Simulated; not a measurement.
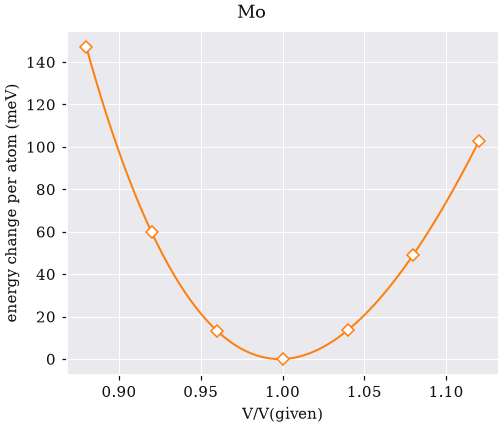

Plotted: energy change per atom against V/V(given) for Mo, space group Fd-3m (No. 227).

Structure:
```yaml
crystal:
  lattice:
    - [0.00000, 2.78487, 2.78487]
    - [2.78487, 0.00000, 2.78487]
    - [2.78487, 2.78487, 0.00000]
  atoms:
    - { symbol: Mo, position: [0.12500, 0.12500, 0.12500] }
    - { symbol: Mo, position: [0.87500, 0.87500, 0.87500] }
```

Computed with an electronic-structure code: plane-wave DFT, scalar-relativistic PAW made under PBE with cores redone for the functional, no dispersion; the given relaxed cell is scaled uniformly, energy at zero smearing counts from the unscaled cell, pressure at the given Fermi-Dirac smearing is positive in compression. Level: LDA, no spin polarisation.

- wave cutoff: 420 eV
- smearing width: 0.1 eV
- k mesh: 11×11×11

V(given) is 21.60 Å³/atom.

From this curve and the settings, what does the calculation give for the pressure at the same points?

The pressure falls from 20.66 GPa at V/V(given) 0.88 to −11.15 GPa at 1.12, and changes sign near 1.00.

```
V/V(given)  pressure (GPa)
      0.88           20.66
      0.92           12.31
      0.96            5.53
      1.00            0.02
      1.04           -4.47
      1.08           -8.14
      1.12          -11.15
```

Time and hardware: 7 timed runs behind this (inputs of 2 atoms) took 1.1 to 2 s of wall time each (median 1.3 s), on 2 threads of Intel Xeon Platinum 8488C (Sapphire Rapids). Launch command: `dft run input.yaml --threads 2 --pin off --max-ram 5120MiB --backend cpu --events-out ev --progress --plain --runs-dir out`. The hosts were shared, and the program was a development build.
